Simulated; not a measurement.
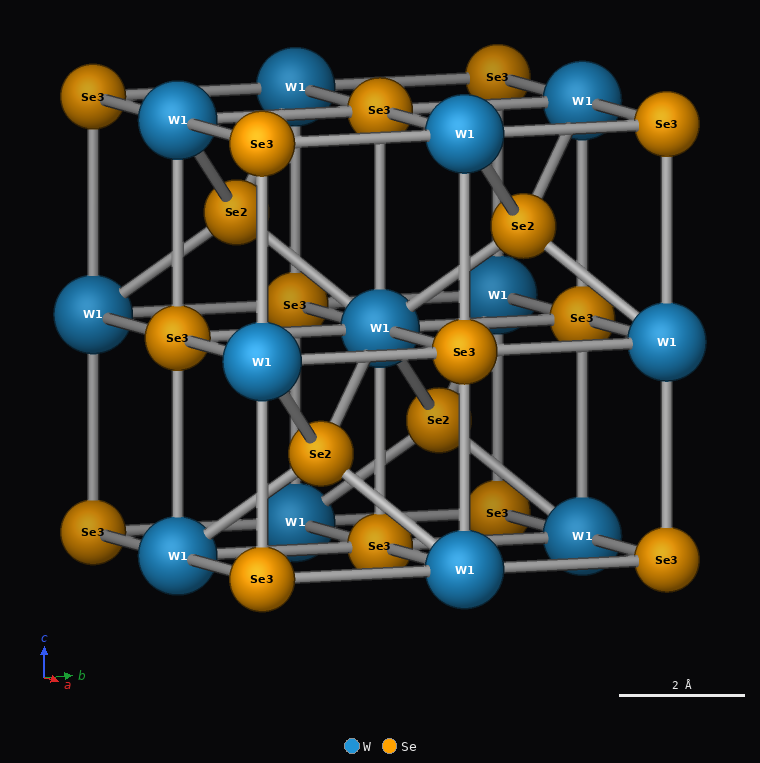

Figure 1. The structure as given in the input (ball-and-stick view of the cell 4 times as large as that of the calculation, set on its symmetry axes, seen slightly off an axis; atoms are numbered from 1 in the order of the input).

**WSe2: a changed input and its effect**

System: WSe2 (3 atoms in the cell).
Method of run 1: DFT PBE, scalar-relativistic, plane waves, PAW, no spin polarisation.

The structure was made by a generator, so it may or may not be a known phase. Text and figures count atoms from 1; the logs count them from 0 in places.

### Input file, run 1
```yaml
crystal:
  lattice:
    - [0.0, 3.52110127, 3.52110127]
    - [3.52110127, 0.0, 3.52110127]
    - [3.52110127, 3.52110127, 0.0]
  atoms:
    - { symbol: W, position: [0.5, 0.5, 0.5] }
    - { symbol: Se, position: [0.25, 0.25, 0.25] }
    - { symbol: Se, position: [0.0, 0.0, 0.0] }
basis:
  ecutwfc: 420
kpoints:
  mp_grid: { grid: [4, 4, 4] }
hamiltonian:
  xc: pbe
scf:
  occupations: { method: gaussian, width: 0.1 }
  lower_state_search: "off"
output:
  forces: true
  stress: true
  eigenvalues: true
```

Launched with:
```bash
dft run input.yaml --threads 1 --pin off --max-ram 2560MiB --backend cpu --events-out ev --progress --plain --runs-dir out
```

Hardware: 1 thread of AMD EPYC (Zen 3), 32 GiB of memory available, shared host.

### Output, shortened to warnings, some set-up lines, iterations and results (run 1)
```
Basis set: ecut = 420 eV, 1687 PW (Γ), exchange–correlation on 72×72×72 points (8 copies of the dense FFT grid, shifted against one another)
Symmetry: 24 space group operations
k-points: 8 of 64 (time reversal used)
Initial density: superposition of atomic densities (neutral atoms: chi_scale 0, normalization atom), corrected by the library's trained network
[...]
SCF iter   1: F=—  HF=-21317.352055 eV  |F-HF|=—  |Δ(HF+E_count)|=         —  Δρ=5.95e-3  dr2=8.26e-2  ethr=1.77e-3  ⟨swp⟩=5.6  Hψ=811  notcnv=0
SCF iter   2: F=—  HF=-21317.347160 eV  |F-HF|=—  |Δ(HF+E_count)|=   4.90e-3  Δρ=1.46e-3  dr2=2.15e-3  ethr=1.80e-4  ⟨swp⟩=1.0  Hψ=288  notcnv=0
SCF iter   3: F=—  HF=-21317.347264 eV  |F-HF|=—  |Δ(HF+E_count)|=   1.04e-4  Δρ=6.87e-4  dr2=1.21e-3  ethr=4.67e-6  ⟨swp⟩=2.0  Hψ=402  notcnv=0
SCF iter   4: F=—  HF=-21317.347150 eV  |F-HF|=—  |Δ(HF+E_count)|=   1.14e-4  Δρ=1.50e-4  dr2=2.90e-5  ethr=2.64e-6  ⟨swp⟩=2.2  Hψ=376  notcnv=0
SCF iter   5: F=—  HF=-21317.347133 eV  |F-HF|=—  |Δ(HF+E_count)|=   1.69e-5  Δρ=4.87e-5  dr2=1.66e-6  ethr=6.30e-8  ⟨swp⟩=2.0  Hψ=401  notcnv=0
SCF iter   6: F=-21317.347136 eV  HF=-21317.347136 eV  |F-HF|=9.29e-8  |Δ(HF+E_count)|=   3.16e-6  Δρ=9.50e-6  dr2=8.66e-8  ethr=2.17e-10  ⟨swp⟩=3.2  Hψ=908  notcnv=0
SCF 1 converged in 6 iterations: F = -21317.347136 eV  dr2 = 8.66e-8
SCF converged after 6 iterations
Free energy (F): -21317.347136 eV
Harris-Foulkes:  -21317.347136 eV  (|F-HF|=9.29e-8)
Internal energy: -21317.298649 eV  (E = F + TS)
E sigma→0 (E₀):  -21317.322893 eV
Entropy (-TS):   -0.048488 eV (-16.163 meV/atom)
Fermi energy:    8.071729 eV
--- Per-component energies (eV) ---
  E_band       = -1066.761253
  E_kinetic    = 666.650780
  E_local      = -6249.871047  (includes V_loc(G=0)·N_el)
  E_nonlocal   = -1183.658909
  E_hartree    = 2906.416954
  E_xc         = -463.828809
  E_vxc        = -419.870952  (∫ρ·V_xc dr)
  E_paw        = -12388.052424  (= ΣΔE_a)
  E_vpaw       = 307.160351  (= ΣTr[D̂ρ^β])
  E_aug_tail   = -0.001256  (compensation charges beyond the density's cutoff)
  E_ewald      = -4604.953938
  E_smearing   = -0.048488  (= −TS)
  E_closure    = 0.000000  (closes the sum)
  Σ components = -21317.347136   (vs F -21317.347136, Δ=0.00e0)
--- Forces (eV/Å), atoms counted from 1 ---
  atom   1  W      0.00000000    -0.00000000    -0.00000000
  atom   2  Se    -0.00000000     0.00000000    -0.00000000
  atom   3  Se     0.00000000    -0.00000000    -0.00000000
  max |Σ_I F_I| component: 1.53e-16 eV/Å
--- Stress (GPa, compression-positive) ---
      -16.118934       0.000000       0.000000
        0.000000     -16.118934      -0.000000
        0.000000      -0.000000     -16.118934
  P = ⅓ Tr σ = -16.1189 GPa (-161.189 kbar)
```

Run 2 used a changed input.

### The two runs side by side

| quantity | run 1 | run 2 |
| --- | --- | --- |
| outcome | converged | converged |
| free energy per atom (eV) | −7105.7824 | −7105.9534 |
| energy per atom, smearing taken to zero (eV) | −7105.7743 | −7105.9501 |
| gap on the mesh (eV) | 0.00 | 0.00 |
| pressure (GPa) | −16.12 | −12.98 |
| largest force (eV/Å) | 0.000 | 0.000 |
| SCF iterations | 6 | 13 |
| irreducible k-points | 8 | 8 |
| plane waves at Γ | 1687 | 1687 |
| net moment of the cell (μB) | – | 2.17 |
| absolute moment of the cell (μB) | – | 3.78 |
| wall time (shared host) | 1.3 s | 4.4 s |

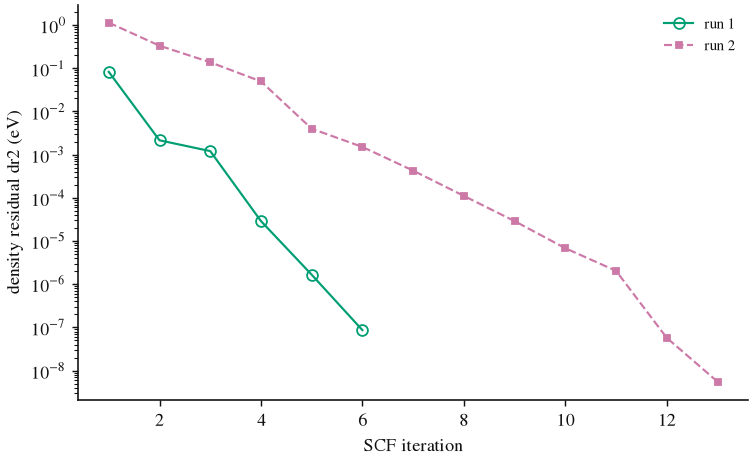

Figure 2. Convergence of the two runs: density residual dr2 against the SCF iteration. Run 1 takes 6 iterations in all, and run 2 takes 13.

What was changed in the input?

The change (lines with − go, lines with + come):
```diff
+  populations: true
+magnetization:
+  spin_polarized: true
```

With the same functional and potentials, run 2 lies 171.0 meV per atom lower. The pressure goes from −16.12 to −12.98 GPa. With spin allowed, the absolute moment of the cell comes to 3.78 μB. No starting moments were typed, and not all magnetic orders were tried. Exchange favours parallel spins in the open shell, so the polarised state lies below the unpolarised one. The SCF takes 13 iterations against 6. The two runs start from different initial densities, which also moves the count.

### Output, shortened to warnings, some set-up lines, iterations and results (run 2)
```
Basis set: ecut = 420 eV, 1687 PW (Γ), exchange–correlation on 72×72×72 points (8 copies of the dense FFT grid, shifted against one another)
Symmetry: 24 space group operations
k-points: 8 of 64 (time reversal used)
Initial density: superposition of atomic densities (chi_scale 0.1, normalization cell, long waves kept (reshape's long-wave potential 0.00 eV rms))
[...]
SCF iter   1: F=—  HF=-21313.045062 eV  |F-HF|=—  |Δ(HF+E_count)|=         —  Δρ=7.32e-2 (↑7.32e-2 ↓5.92e-2)  dr2=1.14e0  dr2_m=3.42e0  M=6.047 μB ∫|m|=6.106 μB  ethr=7.01e-4 …
SCF iter   2: F=—  HF=-21317.223627 eV  |F-HF|=—  |Δ(HF+E_count)|=         —  Δρ=2.42e-2 (↑2.42e-2 ↓2.34e-2)  dr2=3.33e-1  dr2_m=3.84e-1  M=3.531 μB ∫|m|=3.681 μB  β_m=0.30  …
SCF iter   3: F=—  HF=-21317.432010 eV  |F-HF|=—  |Δ(HF+E_count)|=   2.08e-1  Δρ=2.08e-2 (↑2.08e-2 ↓2.03e-2)  dr2=1.38e-1  dr2_m=3.06e-1  M=3.068 μB ∫|m|=3.376 μB  β_m=0.65  …
SCF iter   4: F=—  HF=-21317.736785 eV  |F-HF|=—  |Δ(HF+E_count)|=   3.05e-1  Δρ=1.07e-2 (↑1.07e-2 ↓1.03e-2)  dr2=4.97e-2  dr2_m=7.76e-2  M=2.614 μB ∫|m|=3.443 μB  β_m=0.82  …
SCF iter   5: F=—  HF=-21317.855937 eV  |F-HF|=—  |Δ(HF+E_count)|=   1.19e-1  Δρ=1.95e-3 (↑1.95e-3 ↓1.32e-3)  dr2=3.99e-3  dr2_m=1.57e-3  M=2.193 μB ∫|m|=3.692 μB  β_m=0.91  …
SCF iter   6: F=—  HF=-21317.859095 eV  |F-HF|=—  |Δ(HF+E_count)|=   3.16e-3  Δρ=9.47e-4 (↑9.47e-4 ↓5.54e-4)  dr2=1.51e-3  dr2_m=3.38e-4  M=2.171 μB ∫|m|=3.749 μB  β_m=0.94  …
SCF iter   7: F=—  HF=-21317.859767 eV  |F-HF|=—  |Δ(HF+E_count)|=   6.73e-4  Δρ=3.30e-4 (↑3.29e-4 ↓3.30e-4)  dr2=4.27e-4  dr2_m=4.93e-5  M=2.163 μB ∫|m|=3.786 μB  β_m=0.97  …
SCF iter   8: F=—  HF=-21317.859987 eV  |F-HF|=—  |Δ(HF+E_count)|=   2.20e-4  Δρ=1.22e-4 (↑1.22e-4 ↓1.15e-4)  dr2=1.11e-4  dr2_m=2.67e-6  M=2.170 μB ∫|m|=3.804 μB  β_m=0.98  …
SCF iter   9: F=—  HF=-21317.860075 eV  |F-HF|=—  |Δ(HF+E_count)|=   8.80e-5  Δρ=6.82e-5 (↑6.82e-5 ↓6.82e-5)  dr2=2.89e-5  dr2_m=8.96e-7  M=2.171 μB ∫|m|=3.811 μB  β_m=0.87  …
SCF iter  10: F=—  HF=-21317.860093 eV  |F-HF|=—  |Δ(HF+E_count)|=   1.78e-5  Δρ=4.78e-5 (↑4.78e-5 ↓4.06e-5)  dr2=6.82e-6  dr2_m=8.16e-7  M=2.171 μB ∫|m|=3.812 μB  β_m=0.93  …
SCF iter  11: F=—  HF=-21317.860108 eV  |F-HF|=—  |Δ(HF+E_count)|=   1.52e-5  Δρ=2.55e-5 (↑1.10e-5 ↓2.55e-5)  dr2=2.04e-6  dr2_m=1.27e-7  M=2.171 μB ∫|m|=3.810 μB  β_m=0.95  …
SCF iter  12: F=-21317.860110 eV  HF=-21317.860109 eV  |F-HF|=1.02e-7  |Δ(HF+E_count)|=   1.36e-6  Δρ=8.91e-6 (↑8.91e-6 ↓7.02e-6)  dr2=5.72e-8  dr2_m=4.10e-8  M=2.170 μB …
SCF iter  13: F=-21317.860110 eV  HF=-21317.860110 eV  |F-HF|=3.99e-9  |Δ(HF+E_count)|=   1.67e-7  Δρ=2.05e-6 (↑2.05e-6 ↓1.77e-6)  dr2=5.55e-9  dr2_m=1.83e-9  M=2.170 μB …
SCF 1 converged in 13 iterations: F = -21317.860110 eV  dr2 = 5.55e-9
SCF converged after 13 iterations
Magnetization: 2.1704 μB (24.0852 up, 21.9148 down)
Absolute magnetization: 3.7763 μB (∫|ρ↑−ρ↓|, with the PAW one-centre terms)
Spin contamination: 0.4133 ħ² per cell (⟨S²⟩ above its minimum at these occupations)
Per-site moments (μB) at R_I (Å): [(2.3929152575040655, 1.2578622990110306), (-0.34385510800469815, 1.2578622990110306), (-0.3753031747095383, 1.2578622990110306)]
Free energy (F): -21317.860110 eV
Harris-Foulkes:  -21317.860110 eV  (|F-HF|=3.99e-9)
Internal energy: -21317.840487 eV  (E = F + TS)
E sigma→0 (E₀):  -21317.850298 eV
Entropy (-TS):   -0.019623 eV (-6.541 meV/atom)
Fermi energy:    7.754002 eV
--- Per-component energies (eV) ---
  E_band       = -1061.831876
  E_kinetic    = 670.505740
  E_local      = -6258.028719  (includes V_loc(G=0)·N_el)
  E_nonlocal   = -1183.726266
  E_hartree    = 2912.447058
  E_xc         = -465.903273
  E_vxc        = -422.640174  (∫ρ·V_xc dr)
  E_paw        = -12388.179832  (= ΣΔE_a)
  E_vpaw       = 307.164730  (= ΣTr[D̂ρ^β])
  E_aug_tail   = -0.001256  (compensation charges beyond the density's cutoff)
  E_ewald      = -4604.953938
  E_smearing   = -0.019623  (= −TS)
  E_closure    = -0.000000  (closes the sum)
  Σ components = -21317.860110   (vs F -21317.860110, Δ=0.00e0)
--- Forces (eV/Å), atoms counted from 1 ---
  atom   1  W      0.00000000    -0.00000000    -0.00000000
  atom   2  Se    -0.00000000     0.00000000    -0.00000000
  atom   3  Se     0.00000000    -0.00000000     0.00000000
  max |Σ_I F_I| component: 9.02e-17 eV/Å
--- Stress (GPa, compression-positive) ---
      -12.975752      -0.000000      -0.000000
       -0.000000     -12.975752      -0.000000
        0.000000      -0.000000     -12.975752
  P = ⅓ Tr σ = -12.9758 GPa (-129.758 kbar)
--- Löwdin populations: 3 sites ---
  site symbol       q [e]    m [muB]
     0      W     13.3584     3.0427
     1     Se     16.0999    -0.4228
     2     Se     16.3589    -0.4800
  spilling = 0.003975 (of n_electrons = 46.000000)
```

For both runs: Spin–orbit coupling is left out, which matters for W. For run 1: The cell is under a tension of 16.1 GPa at this level, so it is not at its volume of zero pressure. For run 2: Warnings: spin is on but no starting moments are given. The cell is under a tension of 13.0 GPa at this level, so it is not at its volume of zero pressure.
